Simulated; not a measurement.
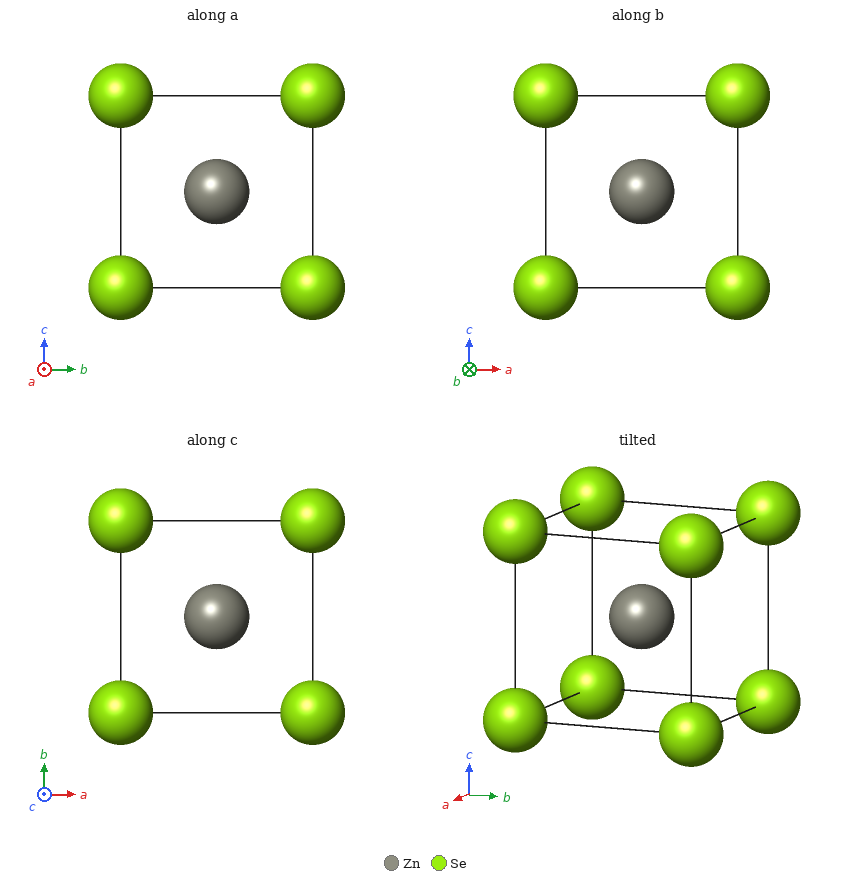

This spheres-only model is shown along the a axis, along the b axis, along the c axis and slightly off an axis. The lines enclose the conventional unit cell; boundary atoms appear with their images.

Lattice parameters: a = 3.5817 Å, b = 3.5817 Å, c = 3.5817 Å, α = 90.000°, β = 90.000°, γ = 90.000°.

### Write down what is shown as a CIF with its space group and independent sites.

```cif
data_structure
_symmetry_space_group_name_H-M 'P m -3 m'
_symmetry_Int_Tables_number 221
_cell_length_a 3.5817
_cell_length_b 3.5817
_cell_length_c 3.5817
_cell_angle_alpha 90.000
_cell_angle_beta 90.000
_cell_angle_gamma 90.000
_cell_volume 45.95
loop_
_atom_site_label
_atom_site_type_symbol
_atom_site_symmetry_multiplicity
_atom_site_Wyckoff_symbol
_atom_site_fract_x
_atom_site_fract_y
_atom_site_fract_z
_atom_site_occupancy
Zn1 Zn 1 b 0.5000 0.5000 0.5000 1
Se1 Se 1 a 0.0000 0.0000 0.0000 1
```

Provenance: a generated cell, made by putting these elements into a known structure type (the compound may or may not exist in this form); not relaxed. The program was used for an electronic-structure calculation on it.

At this level of theory the cell isn't at rest (stretched, at -8 GPa), so its distances can differ from those at equilibrium, the more so the softer the solid.

Timing: the run behind this (2 atoms in its input) took 9.9 s of wall time on one thread (processor not recorded). The program was a development build.
